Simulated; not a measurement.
Input of the run:

```
crystal:
  lattice:
    - [2.7449288, -3.8962507, 0.0]
    - [2.7449288, 3.8962507, 0.0]
    - [0.0, 0.0, 2.8267497]
  atoms:
    - { symbol: Al, position: [0.0, 0.5, 0.0] }
    - { symbol: Al, position: [0.5, 0.0, 0.0] }
    - { symbol: Al, position: [0.5, 0.5, 0.5] }
    - { symbol: Cu, position: [0.0, 0.0, 0.5] }
basis:
  ecutwfc: 420
kpoints:
  mp_grid: { grid: [10, 10, 16] }
  band_path:
    path:
      - [[0.0, 0.0, 0.0], [-0.5, 0.5, 0.0], [-0.37408189, 0.62591811, 0.0]]
      - [[0.37408189, 0.37408189, 0.0], [0.0, 0.0, 0.0], [0.0, 0.0, 0.5], [0.37408189, 0.37408189, 0.5]]
      - [[-0.37408189, 0.62591811, 0.5], [-0.5, 0.5, 0.5], [-0.5, 0.5, 0.0]]
      - [[0.0, 0.0, 0.0], [0.0, 0.5, 0.0], [0.0, 0.5, 0.5], [0.0, 0.0, 0.5], [-0.5, 0.5, 0.5]]
    npoints: 14
hamiltonian:
  xc: pbesol
scf:
  occupations: { method: gaussian, width: 0.1 }
  n_extra_bands: 10
output:
  forces: true
  stress: true
  eigenvalues: true
  populations: true
  dos: { projected: true, de: 0.02, nscf_kmesh: { grid: [12, 12, 20] } }
  bader: true
  write_density: true
  write_potential: true
  elf: true
  volumetric_format: npy
```

Launched with:
```bash
dft run input.yaml --threads 1 --pin off --max-ram 3072MiB --backend cpu --events-out ev --progress --plain --runs-dir out
```

Predict the main features of the density of states.

It is a metal. The density of states at the Fermi level is about 1.5 per eV and cell (mean within 0.25 eV), or 0.37 per atom. By projected weight, the states within 0.3 eV of the Fermi level are Al 3p (60 %) and Al 3s (25 %). Over the range shown, the centre of the Cu 3d weight lies 3.3 eV below the Fermi level, and the shell is essentially full. The tallest peak in the window is at −3.6 eV; by projected weight it is Cu 3d (85 %) and Al 3p (15 %).

The structure is an invented one, so it need not be a known or stable phase.

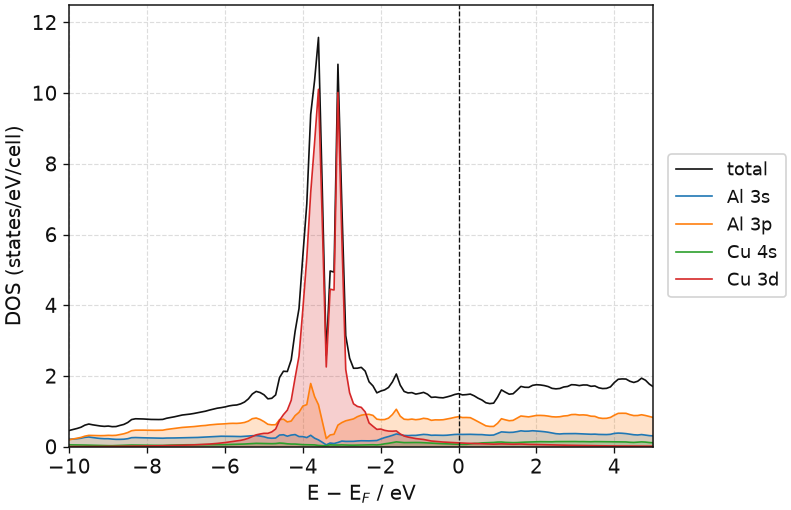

Density of states. Energies are counted from the Fermi level. The partial curves are projected on Löwdin-orthogonalised atomic shells.

Cost: the PBEsol single point behind this (4 atoms in its input) took 71 s of wall time on one thread of Arm Neoverse V2, with a peak memory of 0.67 GiB. The host was shared with other jobs. The program was a development build.
